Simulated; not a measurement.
System: zincblende LuP, space group F-43m, 2 atoms in the primitive cell, relaxed with r2SCAN.

Space group F-43m (No. 216). a = 6.137 Å, b = 6.137 Å, c = 6.137 Å, α = 90.00°, β = 90.00°, γ = 90.00°
```
atom  site  symmetry       x       y       z
  Lu    4a      -43m  0.0000  0.0000  0.0000
   P    4d      -43m  0.2500  0.2500  0.7500
```

PBE, built-in PAW set, no spin polarisation, no spin-orbit coupling, 8×8×8 k mesh, 420 eV cutoff, Fermi-Dirac smearing of 0.02 eV.

Predict the main features of the band structure and density of states. The path is Γ–X–U|K–Γ–L–W–X.

A semiconductor. The gap along this path is 1.68 eV and direct: both edges lie at X. At W the top valence band lies only 0.09 eV lower. Two bands meet at the valence-band top at X: it is doubly degenerate (spin aside). The direct gaps are 3.80 eV at Γ, 1.93 eV at W and 1.68 eV at X.

Spin-orbit coupling is left out, which matters for Lu. LDA, GGA and most meta-GGA functionals understate gaps. Semilocal functionals put the filled 4f levels of Lu too high. The cell was built by a generator and needn't be a form met in nature.

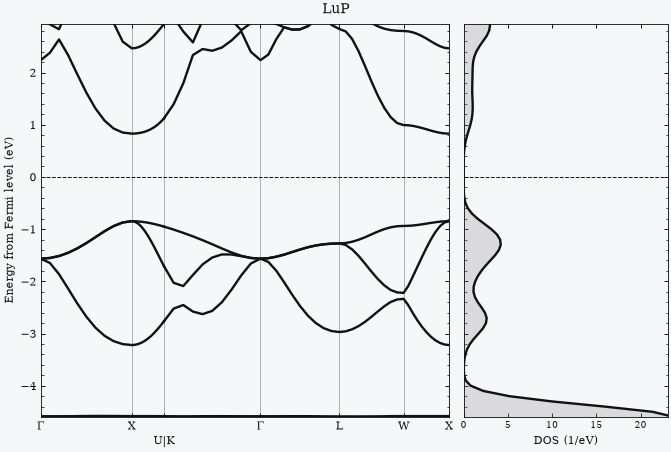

Band structure and density of states. Energies are counted from the Fermi level. The DOS curve is built from the levels of the k mesh with Gaussians 0.55 eV wide, which also blur the band edges; ripples of that width can come from the mesh.

The PBE band structure behind this (2 atoms in its input) took 3.2 s on 2 threads (processor not recorded). Command: `dft run input.yaml --threads 2 --pin off --max-ram 2211MiB --backend cpu --events-out ev --progress --plain --runs-dir out`. The program was a development build.
